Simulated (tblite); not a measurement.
Run report: In₃GaAs₄, single-point calculation

The run: single-point calculation of In₃GaAs₄ (I-42m, 8 atoms in the cell). Method and program: GFN1-xTB tight binding on a periodic cluster of cells at the zone centre (tblite 0.8.0).

The structure was built on a prototype by a generator; it need not be a known phase. The run did not end well. The geometry comes from this level: r2SCAN.

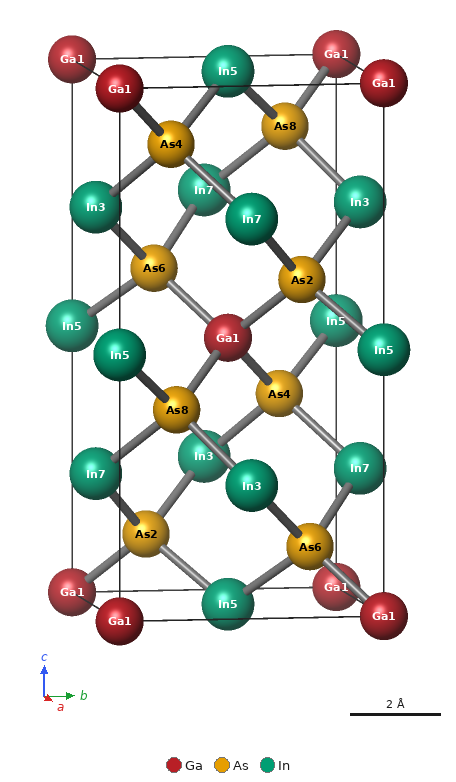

**Figure 1.** The input geometry (ball-and-stick view of the cell 2 times as large as that of the calculation, set on its symmetry axes, seen slightly off an axis; atoms are numbered from 1 in the order of the input). An atom can appear more than once, as a periodic image.

## Input
```python
import json
from ase import Atoms
from ase.build import make_supercell
from ase.units import Bohr, GPa, Hartree
from tblite.interface import Calculator

atoms = Atoms(['Ga', 'As', 'In', 'As', 'In', 'As', 'In', 'As'],
              cell=[[-2.99978186, 2.99978186, 5.99045451], [2.99978186, -2.99978186, 5.99045451], [2.99978186, 2.99978186, -5.99045451]],
              scaled_positions=[[0.0, 0.0, 0.0], [0.357008013, 0.357008013, 0.474175174], [0.75, 0.25, 0.5], [0.117167161, 0.642991987, 0.0], [0.5, 0.5, 0.0], [0.882832839, 0.882832839, 0.525824826], [0.25, 0.75, 0.5], [0.642991987, 0.117167161, 0.0]],
              pbc=True)
cluster = make_supercell(atoms, [[0, 2, 2], [2, 0, 2], [1, 1, 0]])
calc = Calculator('GFN1-xTB', cluster.numbers, cluster.positions / Bohr, lattice=cluster.cell[:] / Bohr, periodic=cluster.pbc)
calc.set('temperature', 0.02 / Hartree)
calc.set('max-iter', 150)
res = calc.singlepoint()
levels = res.get('orbital-energies') * Hartree
nv = round(res.get('orbital-occupations').sum() / 2)
cells = len(cluster) // len(atoms)
out = {'energy_per_cell': res.get('energy') * Hartree / cells, 'homo': levels[nv - 1], 'lumo': levels[nv],
       'stress': (-res.get('virial') * Hartree / cluster.get_volume() / GPa).tolist(), 'charges': res.get('charges')[:len(atoms)].tolist(), 'electrons': 2 * nv / cells}
json.dump(out, open('results.json', 'w'))
for key, value in out.items():
    print(key, value)
```

Run as:
```bash
python run.py
```

## What the program printed
```
------------------------------------------------------------
  cycle        total energy    energy error   density error
------------------------------------------------------------
      1    -0.1043046440557   0.0000000E+00             NaN
------------------------------------------------------------

tblite.exceptions.TBLiteRuntimeError: (sygvd) failed to solve eigenvalue problem. info=207
```

## Outcome

```json
{"quantity": "outcome", "value": "ended with an error"}
{"quantity": "space group (tolerance 0.01 Å)", "value": "I-42m (121)"}
{"quantity": "hardware", "value": "1 thread of Arm Neoverse V2, 24 GiB of memory available, shared host"}
{"quantity": "wall time", "value": "1.3 s"}
{"quantity": "peak memory", "value": "0.13 GiB"}
```

## Diagnosis

The run ended with an error.
